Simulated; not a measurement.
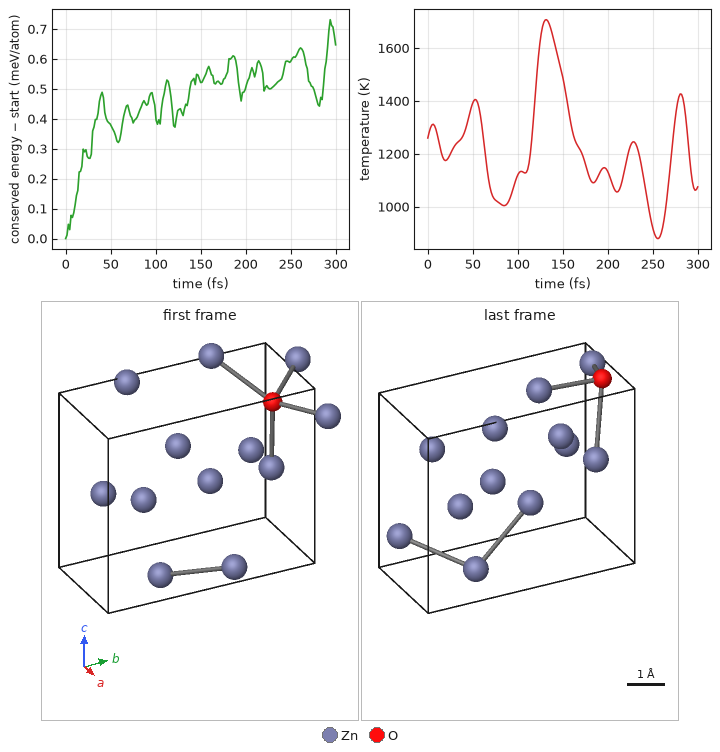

First-principles dynamics of Zn with an interstitial O (13 atoms in the cell), 300 fs long. It starts from the last geometry of an earlier run, with fresh velocities. A ball-and-stick model of the simulation cell, seen slightly off an axis. Bonds to atoms that aren't drawn are left out.

Computed with DFT PBE, scalar-relativistic, plane waves, PAW. Set-up: plane-wave cutoff 420 eV; k-point mesh 2 × 2 × 2; Fermi-Dirac smearing 0.15 eV; low-accuracy preset; Nosé-Hoover thermostat (NVT); set temperature 1260 K; time step 1.5 fs; thermostat time 100.0 fs.

Q: How well is the energy conserved, and can the run be trusted?

A: The conserved quantity stays between 0 and 0.73 meV per atom of its start. A straight-line fit has a slope that amounts to +0.36 meV per atom over 300 fs (0.2 % of the mean kinetic energy), and the ripple about it is 0.4 % of the kinetic energy's fluctuation. With a drift under 2 % and a ripple under 7 %, the integration is accurate. The self-consistency threshold is loose, so the forces are noisy. The mean temperature in the second half is 1157 K (standard deviation 142 K). The potential energy in the second half lies on average 20.3 meV per atom above the first frame.

Limits of the set-up: the k-point mesh may be coarse for a cell with partly filled bands; the program's low-accuracy preset was used; the periodic images lie only 4.9 Å apart, so the values are limited by the cell's size.

The PBE dynamics run behind this (13 atoms in its input) needed 6.6 min of wall time on one thread of Intel Xeon Platinum 8488C (Sapphire Rapids), with a peak memory of 0.58 GiB. Command: `dft run input.yaml --threads 1 --pin off --max-ram 3072MiB --backend cpu --events-out ev --progress --plain --runs-dir out`. The host was shared, and the program was a development build.
